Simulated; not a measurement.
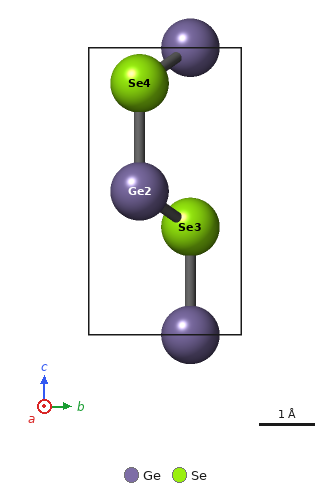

The structure as given in the input (ball-and-stick view of the cell of the calculation, along the a axis; atoms are numbered from 1 in the order of the input). An atom can appear more than once, as a periodic image. Near neighbours in the periodic cell (some may lie outside the picture): Ge has 4 Se at 1.96 Å; Se has 4 Ge at 1.96 Å.

GeSe: geometry relaxation (part 1 of 3)

The run: geometry relaxation of GeSe (P6₃mc, 4 atoms in the cell). Method and program: DFT, PBE, PAW with the program's default frozen-core files, scalar-relativistic, no spin polarisation.

The structure was built on a prototype by a generator; it need not be a known phase. Its volume is 0.51 times that of the source entry. It belongs to a series of runs on one base structure; here: wurtzite relaxed under pressure, PAW files. Figures and captions count atoms from 1; the log counts them from 0 in places.

Output
```
Engine: dft, aarch64-unknown-linux-gnu
Pseudopotentials: kind: paw
Pseudopotential: Ge, paw, valence charge 14, recommended cutoff 420 eV (normal), Ge.paw
Pseudopotential: Se, paw, valence charge 16, recommended cutoff 420 eV (normal), Se.paw
Functional definition: PBE
  parameter kappa = 0.804
  parameter beta = 0.06672455060314922
  exchange = pbe_x(kappa = kappa, mu = beta*pi^2/3)
  correlation = pbe_c(beta = beta)
Crystal: 4 atoms, lattice volume = 46.479 Å³
Basis set: ecut = 420 eV, 917 PW (Γ), exchange–correlation on 48×48×72 points (8 copies of the dense FFT grid, shifted against one another)
Bands: 36, of which v1, the nominal top of the filled ones, is band 30 counted from 1 (29 counted from 0)
Symmetry: 12 space group operations
Space group: P63mc (ITA 186), of the structure as read, at distance tolerance 3.6e-5 Å
k-points: 76 of 864 (time reversal used)
Non-local potential: Ge, projectors of the file, l = 0: 2, l = 1: 2, l = 2: 3, l = 3: 1
Non-local potential: Se, projectors of the file, l = 0: 2, l = 1: 2, l = 2: 3, l = 3: 1
PAW form: soft (Blöchl's): semilocal exchange-correlation on the pseudo side does not see the compensation charge
PAW one-centre angular grid: Ge, 590 points (default); XC on 64 Gauss nodes
PAW one-centre angular grid: Se, 590 points (default); XC on 64 Gauss nodes
Initial density: superposition of atomic densities (neutral atoms: chi_scale 0, normalization atom), corrected by the library's trained network
Initial wavefunctions: pseudopotential atomic-orbital guess
Functional: x = pbe(κ = 0.804, μ = 0.2195149727645171), c = pbe(β = 0.06672455060314922)
SCF iter   1: F=—  HF=-19503.202737 eV  |F-HF|=—  |Δ(HF+E_count)|=         —  Δρ=1.50e-2  dr2=1.18e-1  ethr=1.77e-3  ⟨swp⟩=5.9  Hψ=10268  notcnv=0  defer=1
preconditioner: auto → Kerker (q_TF=auto, 2.847 Å⁻¹)  [metal: Δε(μ)=0.028 eV  Ē_g=22.813 eV  σ=0.050 eV  W_gap=0.14  n_scr=22 (ndim 8)  ℏωp=34.4 eV  f_vac=0.000  D(μ)=2.05/eV (n_scr^D=22)]
SCF iter   2: F=—  HF=-19503.194410 eV  |F-HF|=—  |Δ(HF+E_count)|=   8.33e-3  Δρ=1.04e-2  dr2=6.29e-2  ethr=1.96e-4  ⟨swp⟩=2.0  Hψ=3719  notcnv=0  defer=45
SCF iter   3: F=—  HF=-19503.184521 eV  |F-HF|=—  |Δ(HF+E_count)|=   9.89e-3  Δρ=2.36e-3  dr2=2.78e-3  ethr=1.05e-4  ⟨swp⟩=2.0  Hψ=3820  notcnv=0  defer=45
SCF iter   4: F=—  HF=-19503.183090 eV  |F-HF|=—  |Δ(HF+E_count)|=   1.43e-3  Δρ=1.14e-3  dr2=3.36e-4  ethr=4.63e-6  ⟨swp⟩=2.0  Hψ=4979  notcnv=0  defer=45
SCF iter   5: F=—  HF=-19503.183130 eV  |F-HF|=—  |Δ(HF+E_count)|=   4.00e-5  Δρ=2.12e-4  dr2=1.63e-5  ethr=5.60e-7  ⟨swp⟩=2.1  Hψ=4625  notcnv=0  defer=45
SCF iter   6: F=—  HF=-19503.183140 eV  |F-HF|=—  |Δ(HF+E_count)|=   1.03e-5  Δρ=1.05e-4  dr2=3.47e-6  ethr=2.72e-8  ⟨swp⟩=2.0  Hψ=4981  notcnv=0  defer=45
SCF iter   7: F=—  HF=-19503.183140 eV  |F-HF|=—  |Δ(HF+E_count)|=   2.28e-7  Δρ=4.28e-5  dr2=6.04e-7  ethr=5.79e-9  ⟨swp⟩=2.0  Hψ=4219  notcnv=0  defer=45
SCF iter   8: F=-19503.183140 eV  HF=-19503.183140 eV  |F-HF|=2.95e-10  |Δ(HF+E_count)|=  7.82e-10  Δρ=9.03e-6  dr2=3.99e-8  ethr=1.67e-10  ⟨swp⟩=8.0  Hψ=17778  notcnv=0
the search or the solves at the SCF's close seem to have found levels that the self-consistency loop had missed (the run counts 1). By its estimate they hold under 1e-12 electrons; where the run keeps them, the occupations were computed again with them
SCF 1 converged in 8 iterations: F = -19503.183140 eV  dr2 = 3.99e-8
  greatest PAW one-centre occupation: 1.000 electrons in one spin orbital (limit 2), on the Se atom at site 3 (counted from 0), in its partial waves of l = 2
relax step   1: F+E_penalty+E_count = -19503.18314012 eV  Δ(F+E_penalty+E_count) = +0.000e0 eV  max|allowed force component| = 2.679e-1 eV/Å  Δτ_max = 0.0000 Å  P = +240.600 GPa  Ω = 46.479 Å³  (8 SCF iters, dr2 threshold 1.00e-7 eV, accepted)
Crystal: 4 atoms, lattice volume = 52.925 Å³
Basis set: ecut = 420 eV, 1087 PW (Γ), exchange–correlation on 48×48×72 points (8 copies of the dense FFT grid, shifted against one another)
Initial density: handed on by an earlier stage of this run
Initial wavefunctions: those handed on with the density
iter 1 solved again at ethr=5.25e-5 eV; its pass at ethr=3.10e-3 eV (dr2=3.15e-2 eV) is discarded
SCF iter   1: F=—  HF=-19510.992670 eV  |F-HF|=—  |Δ(HF+E_count)|=         —  Δρ=9.59e-3  dr2=3.15e-2  ethr=5.25e-5  ⟨swp⟩=1.6  Hψ=16109  notcnv=0
preconditioner: auto → Kerker (q_TF=auto, 2.786 Å⁻¹)  [metal: Δε(μ)=0.005 eV  Ē_g=21.884 eV  σ=0.050 eV  W_gap=0.02  n_scr=22 (ndim 8)  ℏωp=32.3 eV  f_vac=0.000  D(μ)=2.24/eV (n_scr^D=22)]
SCF iter   2: F=—  HF=-19510.992582 eV  |F-HF|=—  |Δ(HF+E_count)|=   8.80e-5  Δρ=6.12e-3  dr2=1.34e-2  ethr=5.25e-5  ⟨swp⟩=2.0  Hψ=5471  notcnv=0
SCF iter   3: F=—  HF=-19510.994001 eV  |F-HF|=—  |Δ(HF+E_count)|=   1.42e-3  Δρ=2.15e-3  dr2=2.42e-3  ethr=2.24e-5  ⟨swp⟩=2.0  Hψ=3342  notcnv=0
SCF iter   4: F=—  HF=-19510.993401 eV  |F-HF|=—  |Δ(HF+E_count)|=   6.00e-4  Δρ=5.97e-4  dr2=2.44e-4  ethr=4.04e-6  ⟨swp⟩=2.3  Hψ=4537  notcnv=0
SCF iter   5: F=—  HF=-19510.993383 eV  |F-HF|=—  |Δ(HF+E_count)|=   1.81e-5  Δρ=2.04e-4  dr2=2.63e-5  ethr=4.07e-7  ⟨swp⟩=2.0  Hψ=4825  notcnv=0
SCF iter   6: F=—  HF=-19510.993375 eV  |F-HF|=—  |Δ(HF+E_count)|=   8.42e-6  Δρ=6.99e-5  dr2=1.81e-6  ethr=4.39e-8  ⟨swp⟩=2.0  Hψ=4267  notcnv=0
SCF iter   7: F=—  HF=-19510.993375 eV  |F-HF|=—  |Δ(HF+E_count)|=   8.26e-8  Δρ=1.80e-5  dr2=1.56e-7  ethr=6.67e-10  ⟨swp⟩=11.9  Hψ=27385  notcnv=0
SCF iter   8: F=-19510.993374 eV  HF=-19510.993374 eV  |F-HF|=7.39e-9  |Δ(HF+E_count)|=   1.74e-7  Δρ=6.88e-6  dr2=2.54e-8  ethr=2.59e-10  ⟨swp⟩=10.8  Hψ=23075  notcnv=0
SCF 2 converged in 8 iterations: F = -19510.993374 eV  dr2 = 2.54e-8
  Residual-converged pass: ⟨swp⟩=1.0  Hψ=3042  notcnv=0  max |occ|·‖R‖ = 7.1e-9 eV (tolerance 1.0e-8 eV)  dr2=2.54e-8  dr2_onsite=1.88e-8  max |Δocc| = 1.6e-10
  greatest PAW one-centre occupation: 1.000 electrons in one spin orbital (limit 2), on the Se atom at site 2 (counted from 0), in its partial waves of l = 2
relax step   2: F+E_penalty+E_count = -19510.99337441 eV  Δ(F+E_penalty+E_count) = -7.810e0 eV  max|allowed force component| = 4.189e-1 eV/Å  Δτ_max = 0.0041 Å  P = +153.956 GPa  Ω = 52.925 Å³  energy of the carried Pulay correction = -6.135e-3 eV  (8 SCF iters, dr2 threshold 4.00e-7 eV, accepted)
Crystal: 4 atoms, lattice volume = 50.904 Å³
Basis set: ecut = 420 eV, 1001 PW (Γ), exchange–correlation on 48×48×72 points (8 copies of the dense FFT grid, shifted against one another)
iter 1 solved again at ethr=2.36e-5 eV; its pass at ethr=3.10e-3 eV (dr2=1.42e-2 eV) is discarded
SCF iter   1: F=—  HF=-19509.278642 eV  |F-HF|=—  |Δ(HF+E_count)|=         —  Δρ=6.16e-3  dr2=1.43e-2  ethr=2.36e-5  ⟨swp⟩=2.0  Hψ=16412  notcnv=0
preconditioner: auto → Kerker (q_TF=auto, 2.804 Å⁻¹)  [metal: Δε(μ)=0.045 eV  Ē_g=22.206 eV  σ=0.050 eV  W_gap=0.22  n_scr=22 (ndim 8)  ℏωp=32.9 eV  f_vac=0.000  D(μ)=2.07/eV (n_scr^D=22)]
SCF iter   2: F=—  HF=-19509.276694 eV  |F-HF|=—  |Δ(HF+E_count)|=   1.95e-3  Δρ=3.70e-3  dr2=5.87e-3  ethr=2.36e-5  ⟨swp⟩=2.1  Hψ=3293  notcnv=0
SCF iter   3: F=—  HF=-19509.275889 eV  |F-HF|=—  |Δ(HF+E_count)|=   8.05e-4  Δρ=7.73e-4  dr2=3.08e-4  ethr=9.79e-6  ⟨swp⟩=2.0  Hψ=4733  notcnv=0
SCF iter   4: F=—  HF=-19509.275722 eV  |F-HF|=—  |Δ(HF+E_count)|=   1.67e-4  Δρ=5.07e-4  dr2=1.04e-4  ethr=5.14e-7  ⟨swp⟩=2.0  Hψ=5018  notcnv=0
SCF iter   5: F=—  HF=-19509.275660 eV  |F-HF|=—  |Δ(HF+E_count)|=   6.20e-5  Δρ=1.22e-4  dr2=9.07e-6  ethr=1.74e-7  ⟨swp⟩=2.0  Hψ=5013  notcnv=0
SCF iter   6: F=—  HF=-19509.275658 eV  |F-HF|=—  |Δ(HF+E_count)|=   2.37e-6  Δρ=6.26e-5  dr2=1.85e-6  ethr=1.51e-8  ⟨swp⟩=2.0  Hψ=5024  notcnv=0
SCF iter   7: F=-19509.275657 eV  HF=-19509.275658 eV  |F-HF|=7.27e-8  |Δ(HF+E_count)|=   1.71e-7  Δρ=2.51e-5  dr2=2.19e-7  ethr=6.67e-10  ⟨swp⟩=10.9  Hψ=26163  notcnv=0
SCF 3 converged in 7 iterations: F = -19509.275657 eV  dr2 = 2.19e-7
relax step   3: F+E_penalty+E_count = -19509.27565745 eV  Δ(F+E_penalty+E_count) = +1.718e0 eV  max|allowed force component| = 1.989e0 eV/Å  Δτ_max = 0.0348 Å  P = +174.883 GPa  Ω = 50.904 Å³  energy of the carried Pulay correction = -4.299e-3 eV  (7 SCF iters, dr2 threshold 4.00e-7 eV, accepted)
Crystal: 4 atoms, lattice volume = 50.477 Å³
Basis set: ecut = 420 eV, 941 PW (Γ), exchange–correlation on 48×48×72 points (8 copies of the dense FFT grid, shifted against one another)
iter 1 solved again at ethr=4.55e-5 eV; its pass at ethr=3.10e-3 eV (dr2=2.73e-2 eV) is discarded
SCF iter   1: F=—  HF=-19509.838993 eV  |F-HF|=—  |Δ(HF+E_count)|=         —  Δρ=8.60e-3  dr2=2.75e-2  ethr=4.55e-5  ⟨swp⟩=1.7  Hψ=17715  notcnv=0
preconditioner: auto → Kerker (q_TF=auto, 2.808 Å⁻¹)  [metal: Δε(μ)=0.023 eV  Ē_g=22.260 eV  σ=0.050 eV  W_gap=0.11  n_scr=22 (ndim 8)  ℏωp=33.1 eV  f_vac=0.000  D(μ)=2.33/eV (n_scr^D=22)]
SCF iter   2: F=—  HF=-19509.833930 eV  |F-HF|=—  |Δ(HF+E_count)|=   5.06e-3  Δρ=5.17e-3  dr2=1.14e-2  ethr=4.55e-5  ⟨swp⟩=2.0  Hψ=3067  notcnv=0
SCF iter   3: F=—  HF=-19509.831981 eV  |F-HF|=—  |Δ(HF+E_count)|=   1.95e-3  Δρ=1.30e-3  dr2=4.35e-4  ethr=1.90e-5  ⟨swp⟩=2.0  Hψ=4712  notcnv=0
SCF iter   4: F=—  HF=-19509.831945 eV  |F-HF|=—  |Δ(HF+E_count)|=   3.62e-5  Δρ=3.69e-4  dr2=8.60e-5  ethr=7.26e-7  ⟨swp⟩=2.0  Hψ=5027  notcnv=0
SCF iter   5: F=—  HF=-19509.831867 eV  |F-HF|=—  |Δ(HF+E_count)|=   7.85e-5  Δρ=3.13e-4  dr2=3.63e-5  ethr=1.43e-7  ⟨swp⟩=2.0  Hψ=5035  notcnv=0
SCF iter   6: F=—  HF=-19509.831860 eV  |F-HF|=—  |Δ(HF+E_count)|=   6.35e-6  Δρ=6.57e-5  dr2=2.19e-6  ethr=6.05e-8  ⟨swp⟩=2.0  Hψ=4274  notcnv=0
SCF iter   7: F=-19509.831860 eV  HF=-19509.831860 eV  |F-HF|=3.48e-7  |Δ(HF+E_count)|=   1.68e-8  Δρ=2.23e-5  dr2=2.18e-7  ethr=6.67e-10  ⟨swp⟩=12.4  Hψ=29154  notcnv=0
SCF 4 converged in 7 iterations: F = -19509.831860 eV  dr2 = 2.18e-7
relax step   4: F+E_penalty+E_count = -19509.83186009 eV  Δ(F+E_penalty+E_count) = -5.562e-1 eV  max|allowed force component| = 3.346e0 eV/Å  Δτ_max = 0.0572 Å  P = +174.989 GPa  Ω = 50.477 Å³  energy of the carried Pulay correction = -3.901e-3 eV  (7 SCF iters, dr2 threshold 4.00e-7 eV, accepted)
Crystal: 4 atoms, lattice volume = 49.556 Å³
Basis set: ecut = 420 eV, 957 PW (Γ), exchange–correlation on 48×48×72 points (8 copies of the dense FFT grid, shifted against one another)
iter 1 solved again at ethr=5.22e-5 eV; its pass at ethr=3.10e-3 eV (dr2=3.13e-2 eV) is discarded
SCF iter   1: F=—  HF=-19510.333341 eV  |F-HF|=—  |Δ(HF+E_count)|=         —  Δρ=9.83e-3  dr2=3.15e-2  ethr=5.22e-5  ⟨swp⟩=2.6  Hψ=19428  notcnv=0
preconditioner: auto → Kerker (q_TF=auto, 2.817 Å⁻¹)  [metal: Δε(μ)=0.026 eV  Ē_g=22.336 eV  σ=0.050 eV  W_gap=0.13  n_scr=22 (ndim 8)  ℏωp=33.4 eV  f_vac=0.000  D(μ)=1.88/eV (n_scr^D=20)]
SCF iter   2: F=—  HF=-19510.328569 eV  |F-HF|=—  |Δ(HF+E_count)|=   4.77e-3  Δρ=5.92e-3  dr2=1.33e-2  ethr=5.22e-5  ⟨swp⟩=2.0  Hψ=3111  notcnv=0
SCF iter   3: F=—  HF=-19510.326644 eV  |F-HF|=—  |Δ(HF+E_count)|=   1.92e-3  Δρ=1.36e-3  dr2=5.44e-4  ethr=2.22e-5  ⟨swp⟩=2.0  Hψ=4709  notcnv=0
SCF iter   4: F=—  HF=-19510.326605 eV  |F-HF|=—  |Δ(HF+E_count)|=   3.93e-5  Δρ=4.36e-4  dr2=1.16e-4  ethr=9.06e-7  ⟨swp⟩=2.0  Hψ=5031  notcnv=0
SCF iter   5: F=—  HF=-19510.326488 eV  |F-HF|=—  |Δ(HF+E_count)|=   1.17e-4  Δρ=3.17e-4  dr2=3.80e-5  ethr=1.94e-7  ⟨swp⟩=2.0  Hψ=5031  notcnv=0
SCF iter   6: F=—  HF=-19510.326485 eV  |F-HF|=—  |Δ(HF+E_count)|=   2.99e-6  Δρ=8.60e-5  dr2=3.38e-6  ethr=6.33e-8  ⟨swp⟩=2.0  Hψ=4273  notcnv=0
SCF iter   7: F=—  HF=-19510.326485 eV  |F-HF|=—  |Δ(HF+E_count)|=   1.81e-7  Δρ=3.35e-5  dr2=5.30e-7  ethr=5.63e-9  ⟨swp⟩=2.0  Hψ=4278  notcnv=0
SCF iter   8: F=-19510.326484 eV  HF=-19510.326485 eV  |F-HF|=3.15e-8  |Δ(HF+E_count)|=   3.54e-7  Δρ=1.19e-5  dr2=6.85e-8  ethr=6.67e-10  ⟨swp⟩=12.4  Hψ=29078  notcnv=0
SCF 5 converged in 8 iterations: F = -19510.326484 eV  dr2 = 6.85e-8
relax step   5: F+E_penalty+E_count = -19510.32648449 eV  Δ(F+E_penalty+E_count) = -4.946e-1 eV  max|allowed force component| = 3.914e0 eV/Å  Δτ_max = 0.0672 Å  P = +179.572 GPa  Ω = 49.556 Å³  energy of the carried Pulay correction = -3.031e-3 eV  (8 SCF iters, dr2 threshold 4.00e-7 eV, accepted)
Crystal: 4 atoms, lattice volume = 48.462 Å³
Basis set: ecut = 420 eV, 921 PW (Γ), exchange–correlation on 48×48×72 points (8 copies of the dense FFT grid, shifted against one another)
iter 1 solved again at ethr=5.30e-5 eV; its pass at ethr=3.10e-3 eV (dr2=3.18e-2 eV) is discarded
SCF iter   1: F=—  HF=-19510.556236 eV  |F-HF|=—  |Δ(HF+E_count)|=         —  Δρ=1.33e-2  dr2=3.21e-2  ethr=5.30e-5  ⟨swp⟩=2.4  Hψ=19334  notcnv=0
preconditioner: auto → Kerker (q_TF=auto, 2.827 Å⁻¹)  [metal: Δε(μ)=0.072 eV  Ē_g=22.449 eV  σ=0.050 eV  W_gap=0.34  n_scr=20 (ndim 8)  ℏωp=33.7 eV  f_vac=0.000  D(μ)=0.94/eV (n_scr^D=2)]
SCF iter   2: F=—  HF=-19510.554992 eV  |F-HF|=—  |Δ(HF+E_count)|=   1.24e-3  Δρ=7.86e-3  dr2=1.28e-2  ethr=5.30e-5  ⟨swp⟩=2.0  Hψ=3102  notcnv=0
SCF iter   3: F=—  HF=-19510.554616 eV  |F-HF|=—  |Δ(HF+E_count)|=   3.76e-4  Δρ=1.15e-3  dr2=5.26e-4  ethr=2.14e-5  ⟨swp⟩=2.4  Hψ=5151  notcnv=0
SCF iter   4: F=—  HF=-19510.554550 eV  |F-HF|=—  |Δ(HF+E_count)|=   6.58e-5  Δρ=3.93e-4  dr2=8.81e-5  ethr=8.76e-7  ⟨swp⟩=2.0  Hψ=4325  notcnv=0
SCF iter   5: F=—  HF=-19510.554494 eV  |F-HF|=—  |Δ(HF+E_count)|=   5.60e-5  Δρ=2.41e-4  dr2=2.57e-5  ethr=1.47e-7  ⟨swp⟩=2.0  Hψ=4809  notcnv=0
SCF iter   6: F=—  HF=-19510.554490 eV  |F-HF|=—  |Δ(HF+E_count)|=   4.31e-6  Δρ=8.85e-5  dr2=4.58e-6  ethr=4.28e-8  ⟨swp⟩=2.0  Hψ=4719  notcnv=0
SCF iter   7: F=—  HF=-19510.554490 eV  |F-HF|=—  |Δ(HF+E_count)|=   4.18e-7  Δρ=2.39e-5  dr2=3.74e-7  ethr=6.67e-10  ⟨swp⟩=9.7  Hψ=26083  notcnv=0
SCF iter   8: F=-19510.554489 eV  HF=-19510.554490 eV  |F-HF|=3.14e-8  |Δ(HF+E_count)|=   1.55e-7  Δρ=8.99e-6  dr2=4.60e-8  ethr=6.24e-10  ⟨swp⟩=10.2  Hψ=25828  notcnv=0
SCF 6 converged in 8 iterations: F = -19510.554489 eV  dr2 = 4.60e-8
relax step   6: F+E_penalty+E_count = -19510.55448949 eV  Δ(F+E_penalty+E_count) = -2.280e-1 eV  max|allowed force component| = 3.024e0 eV/Å  Δτ_max = 0.0843 Å  P = +187.354 GPa  Ω = 48.462 Å³  energy of the carried Pulay correction = -1.976e-3 eV  (8 SCF iters, dr2 threshold 4.00e-7 eV, accepted)
Crystal: 4 atoms, lattice volume = 48.407 Å³
Basis set: ecut = 420 eV, 949 PW (Γ), exchange–correlation on 48×48×72 points (8 copies of the dense FFT grid, shifted against one another)
iter 1 solved again at ethr=1.48e-4 eV; its pass at ethr=3.10e-3 eV (dr2=8.85e-2 eV) is discarded
```

Cost: the run behind this (4 atoms in its input) took 3.2 min of wall time on one thread of Arm Neoverse V2, with a peak memory of 0.38 GiB. Launch command: `dft run input.yaml --threads 1 --pin off --max-ram 3584MiB --backend cpu --events-out ev --progress --plain --runs-dir out`. The host was shared, and the program was a development build.
